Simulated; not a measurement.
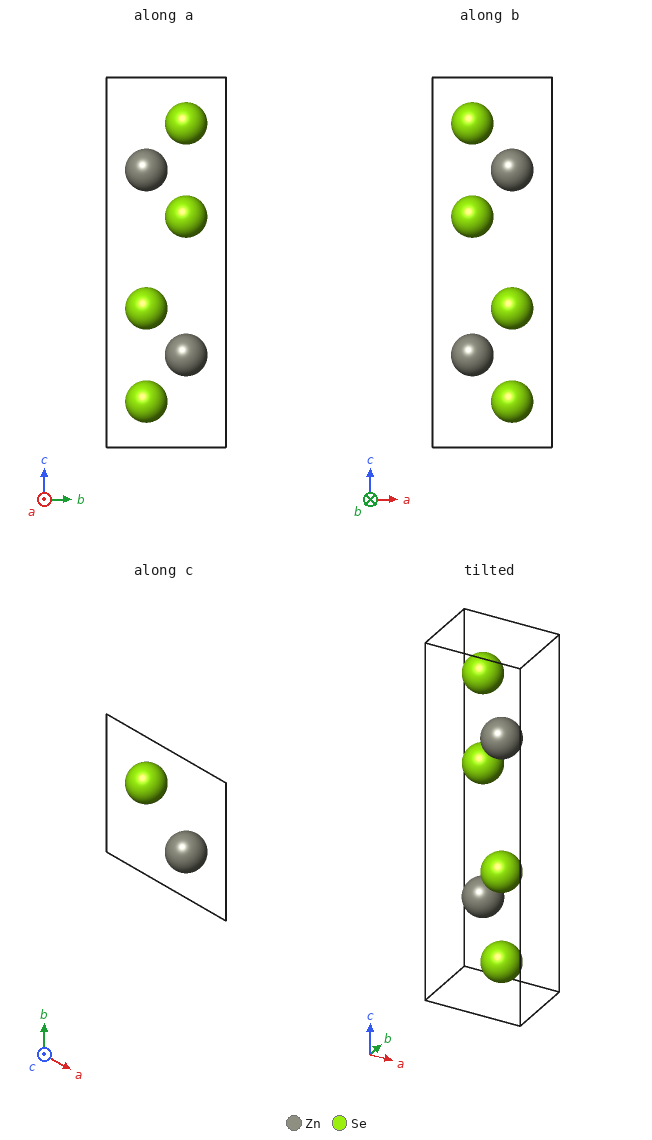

An orthographic spheres-only view of the structure, along the a axis, along the b axis, along the c axis and slightly off an axis. The conventional unit cell is drawn as a box.

Lattice parameters: a = 3.928 Å, b = 3.928 Å, c = 10.535 Å, α = 90.00°, β = 90.00°, γ = 120.00°. Put a along x and b in the xy plane.

Give the structure in the form of a POSCAR file, with free fractional coordinates to two decimals.

```
Zn Se
1.0
     3.928    0.000    0.000
    -1.964    3.402    0.000
     0.000    0.000   10.535
Zn Se
2 4
Direct
  0.3333 0.6667 0.25
  0.6667 0.3333 0.75
  0.3333 0.6667 0.62
  0.6667 0.3333 0.12
  0.3333 0.6667 0.88
  0.6667 0.3333 0.38
```

It goes back to a structure type filled with these elements by a generator (whether the compound takes this form wasn't checked). The structure drawn was relaxed with DFT PBE, scalar-relativistic, plane waves, PAW.

The PBE cell relaxation behind this (6 atoms in its input) took 2.6 min of wall time on one thread of Arm Neoverse V1, with a peak memory of 0.59 GiB. The host was shared, and the program was a development build.
